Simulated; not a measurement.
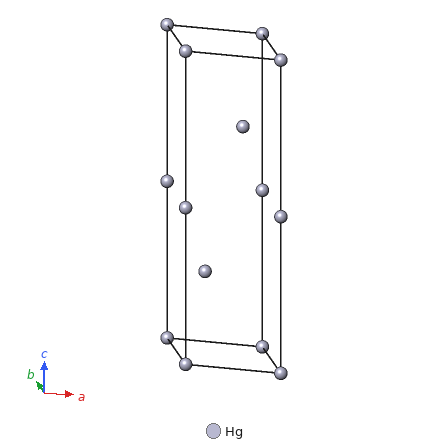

System: Hg, space group P6_3/mmc (No. 194). The picture shows the conventional cell.

The given structure:
```xyz
4
Lattice="5.5428 0.0000 0.0000 -2.7714 4.8002 0.0000 0.0000 0.0000 17.8284" Properties=species:S:1:pos:R:3 pbc="T T T"
Hg    0.0000    0.0000    0.0000
Hg    0.0000    0.0000    8.9142
Hg    0.0000    3.2001    4.4571
Hg    2.7714    1.6001   13.3713
```

Computed with an electronic-structure code: plane-wave DFT, scalar-relativistic PAW made under PBE with cores redone for the functional, no dispersion; the given relaxed cell is scaled uniformly, energy at zero smearing counts from the unscaled cell, pressure at the given Fermi-Dirac smearing is positive in compression. Level: revPBE, no spin polarisation.

- wave cutoff: 420 eV
- smearing width: 0.1 eV
- k mesh: 8×8×2

V(given) is 118.59 Å³/atom.

Describe the result: the energy change per atom and pressure against V/V(given). The V/V(given) takes the values 0.88, 0.92, 0.96, 1.00, 1.04, 1.08, 1.12.

The energy change per atom falls from 3.56 meV at V/V(given) 0.88 to −1.50 meV at 1.12. The pressure falls from 0.06 GPa at V/V(given) 0.88 to 0.01 GPa at 1.12.

| V/V(given) | energy change per atom (meV) | pressure (GPa) |
| --- | --- | --- |
| 0.88 | 3.56 | 0.06 |
| 0.92 | 2.08 | 0.04 |
| 0.96 | 0.91 | 0.03 |
| 1.00 | 0.00 | 0.03 |
| 1.04 | −0.68 | 0.02 |
| 1.08 | −1.17 | 0.01 |
| 1.12 | −1.50 | 0.01 |

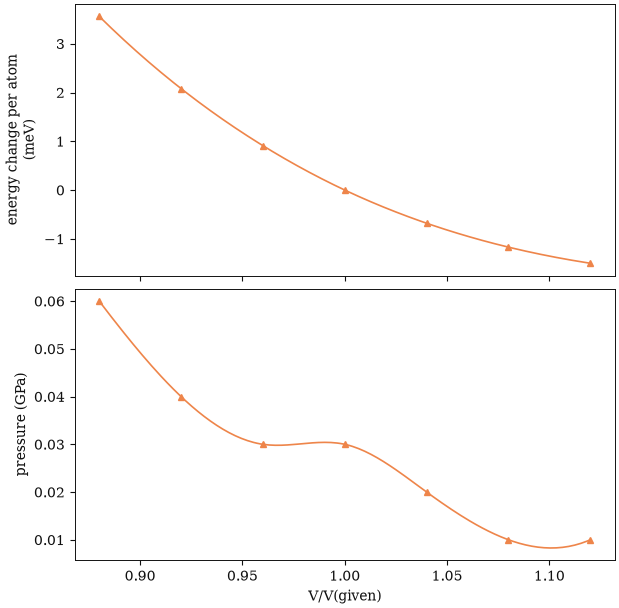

Keep in mind: no dispersion: the cell expands far past the measured one; the volumes run don't bracket the minimum of the energy, so any equilibrium value is extrapolated.

Run times: 7 timed runs behind this (revPBE equation of state; inputs of 4 atoms) took 7.3 to 16 s of wall time each (median 8.5 s), on 2 threads of Arm Neoverse V1. The hosts were shared with other jobs. The program was a development build.
